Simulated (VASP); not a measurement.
## A series of single points on Si2N

System: Si2N (3 atoms in the cell).
Method: Kohn-Sham DFT of a periodic cell, PBE, VASP PAW PBE potentials, recommended, no spin polarisation (VASP 6.6.1).

The 7 runs differ only in the geometry, by an even scaling of the cell at fixed fractional positions. The structure was built on a prototype by a generator; it need not be a known phase.

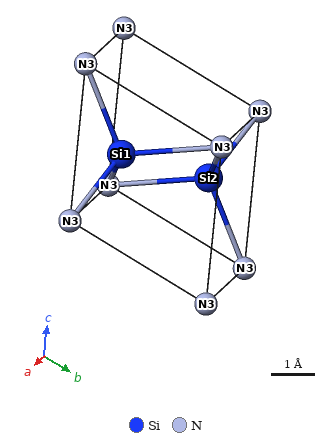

Figure 1. The structure of run 4 (ball-and-stick view of the cell of the calculation, seen slightly off an axis; atoms are numbered from 1 in the order of the input).

### INCAR of run 4
```
PREC     = Accurate       # precision mode
ENCUT    = 520            # plane-wave cutoff, eV
EDIFF    = 1E-7           # SCF threshold, eV
ISMEAR   = -1             # smearing method
SIGMA    = 0.05           # smearing width, eV
LREAL    = False          # projectors in reciprocal space
LASPH    = True           # aspherical terms in the spheres
NELM     = 60             # most SCF steps
ALGO     = Normal         # electronic algorithm
ISIF     = 2              # what is computed and relaxed
LWAVE    = False          # write WAVECAR
LCHARG   = True           # write CHGCAR
GGA      = PE             # functional
LELF     = True           # ELF
LVHAR    = True         
NBANDS   = 14             # bands
```

### KPOINTS of run 4
```
Automatic mesh
0
Gamma
  9 9 9
```

### POSCAR of run 4
```
Si2N
1.0
   -2.0455600000      2.0455600000      2.3983700000
    2.0455600000     -2.0455600000      2.3983700000
    2.0455600000      2.0455600000     -2.3983700000
Si N
2 1
Direct
    0.7500000000      0.2500000000      0.5000000000
    0.2500000000      0.7500000000      0.5000000000
    0.0000000000      0.0000000000      0.0000000000
```

Command:
```bash
cat potpaw_PBE.64/Si/POTCAR potpaw_PBE.64/N/POTCAR > POTCAR
mpirun -np 1 vasp_std > vasp.out
```

Run 3 has the same physical settings and fractional positions; its lattice vectors (Å) are:
```
  -2.031831    2.031831    2.382273
   2.031831   -2.031831    2.382273
   2.031831    2.031831   -2.382273
```

### Results, with one run withheld

| run | volume per atom (Å³) | free energy per atom, from the lowest run given (meV) | pressure (GPa) |
| --- | --- | --- | --- |
| 1 | 12.578 | 16.66 | 6.60 |
| 2 | 12.845 | 7.52 | 4.26 |
| 3 | 13.113 | ? | ? |
| 4 | 13.381 | 0.00 | 0.23 |
| 5 | 13.648 | 0.99 | −1.52 |
| 6 | 13.916 | 4.76 | −3.08 |
| 7 | 14.184 | 10.94 | −4.43 |

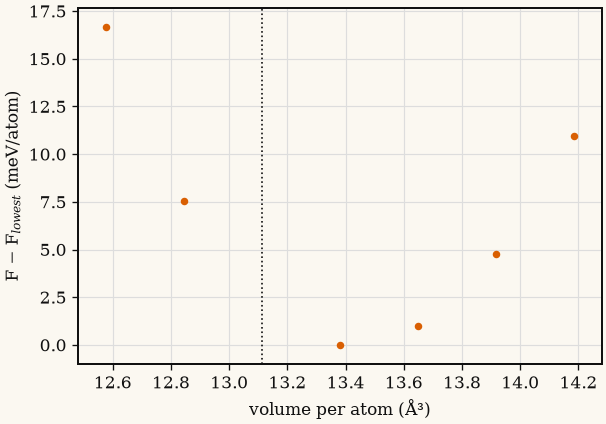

Figure 2. Free energy per atom of the runs given; the dotted line marks run 3.

Fit the runs given and predict run 3.

A cubic polynomial in V^(−2/3) (the Birch–Murnaghan form), fitted to the 6 runs given, misses them by at most 0.02 meV per atom. With x = V^(−2/3) − 0.17721 Å⁻², it reads F = −0.018004 + 86.341 x + 2.6998e+05 x² + 1.6413e+05 x³ (meV per atom). At run 3 it gives 2.07 meV per atom, and the run itself gives 2.08. The slope of the fit gives a pressure −dF/dV of 2.20 GPa there, and the run prints 2.15 GPa. The two needn't agree exactly: the fit is approximate, and the printed stress carries an error of its own. The fit has its minimum at 13.423 Å³ per atom, where V d²F/dV² gives 89.8 GPa. Cell shape and fractional positions are held, so this is the stiffness under even scaling; the relaxed bulk modulus wasn't computed.

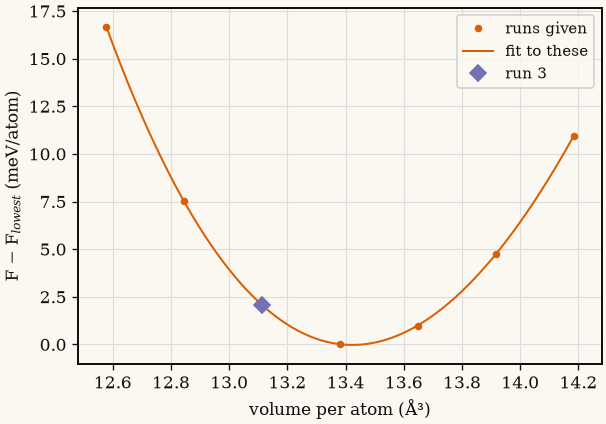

Figure 3. The fit and the withheld run.

### OSZICAR and lines of OUTCAR (run 3)
```
N       E                     dE             d eps       ncg     rms          rms(c)
DAV:   1     0.192924466630E+02    0.19292E+02   -0.52642E+03  2100   0.777E+02
DAV:   2    -0.142484979681E+02   -0.33541E+02   -0.30334E+02  2728   0.128E+02
DAV:   3    -0.159061763640E+02   -0.16577E+01   -0.16360E+01  2670   0.263E+01
DAV:   4    -0.159164776025E+02   -0.10301E-01   -0.10299E-01  2454   0.230E+00
DAV:   5    -0.159165755796E+02   -0.97977E-04   -0.97974E-04  2796   0.219E-01    0.698E+00
DAV:   6    -0.154729578883E+02    0.44362E+00   -0.10746E+01  2686   0.166E+01    0.528E+00
DAV:   7    -0.150440341677E+02    0.42892E+00   -0.14871E+00  2568   0.701E+00    0.211E+00
DAV:   8    -0.150387496384E+02    0.52845E-02   -0.28178E-01  2262   0.330E+00    0.687E-01
DAV:   9    -0.150293066661E+02    0.94430E-02   -0.36185E-02  2532   0.110E+00    0.150E-01
DAV:  10    -0.150295460494E+02   -0.23938E-03   -0.30248E-03  2430   0.370E-01    0.568E-02
DAV:  11    -0.150295488146E+02   -0.27652E-05   -0.29101E-05  2736   0.403E-02    0.280E-02
DAV:  12    -0.150295449724E+02    0.38423E-05   -0.90128E-06  2526   0.193E-02    0.748E-03
DAV:  13    -0.150295441048E+02    0.86758E-06   -0.12102E-06  2694   0.662E-03    0.150E-03
DAV:  14    -0.150295440312E+02    0.73577E-07   -0.61764E-08  1404   0.186E-03
   1 F= -.15029544E+02 E0= -.15023168E+02  d E =-.127525E-01
[... from OUTCAR:]
  free energy    TOTEN  =       -15.02954403 eV
  energy without entropy =      -15.01679157  energy(sigma->0) =      -15.02316780
 E-fermi :   8.3495     XC(G=0): -10.9676     alpha+bet :-14.4023
  free  energy   TOTEN  =       -15.0295440312 eV
  energy  without entropy=      -15.0167915741  energy(sigma->0) =      -15.02316780
```

Notes: The cell holds an odd number of electrons but the run has no spin polarisation.

Wall time of the runs with 3 atoms in the input: PBE single point, 16 s; PBE equation of state (6 runs), 16 to 19 s each. They ran on one MPI rank of Intel Xeon 6975P-C (Granite Rapids). This isn't a like-for-like benchmark. The hosts were shared with other jobs, which can slow a run.
